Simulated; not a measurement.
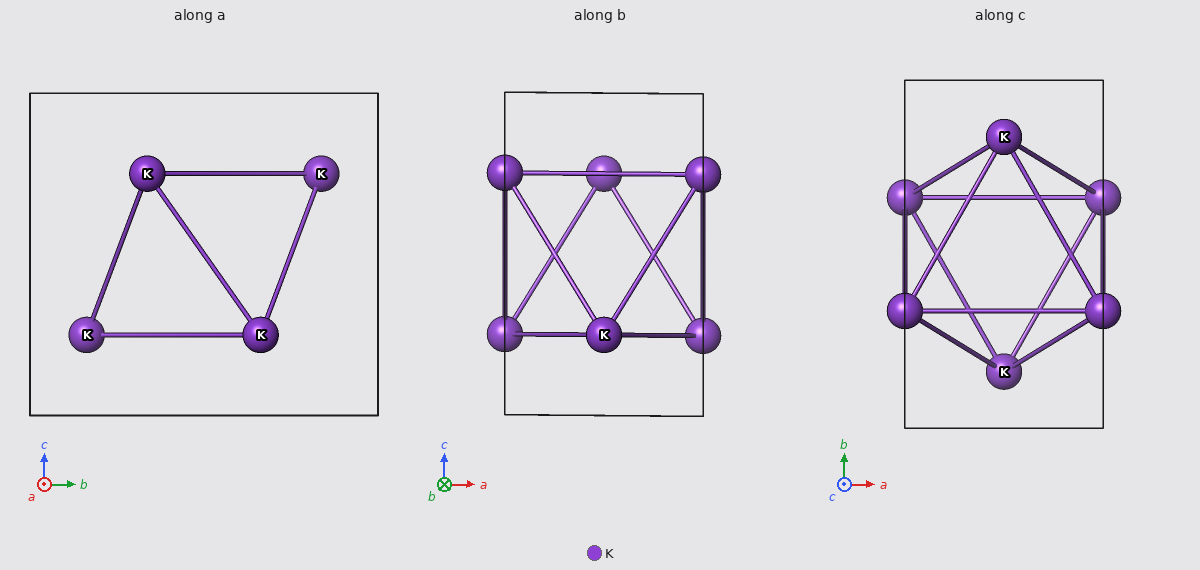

A ball-and-stick rendering, viewed along the a axis, along the b axis and along the c axis. The conventional unit cell is drawn as a box.

Lattice parameters: a = 4.4856 Å, b = 7.8786 Å, c = 7.3008 Å, α = 90.000°, β = 90.512°, γ = 90.000°.

Write down what is shown as a CIF in P1 with every atom of the cell, with free fractional coordinates to two decimals.

```cif
data_structure
_symmetry_space_group_name_H-M 'P 1'
_symmetry_Int_Tables_number 1
_cell_length_a 4.4856
_cell_length_b 7.8786
_cell_length_c 7.3008
_cell_angle_alpha 90.000
_cell_angle_beta 90.512
_cell_angle_gamma 90.000
_cell_volume 258.00
loop_
_atom_site_label
_atom_site_type_symbol
_atom_site_fract_x
_atom_site_fract_y
_atom_site_fract_z
_atom_site_occupancy
K1 K 0.00 0.34 0.75 1
K2 K 0.50 0.16 0.25 1
K3 K 0.50 0.84 0.75 1
K4 K 0.00 0.66 0.25 1
```

The model was built from a structure type filled with this element by a generator (whether the element takes this form wasn't checked). Earlier steps of the study may have refined or changed the cell and positions. It was run through an electronic-structure code as a DFT input.

Time and hardware: the run behind this (2 atoms in its input) took 17 s on 2 threads of Arm Neoverse V1. The host was shared with other jobs. The program was a development build.
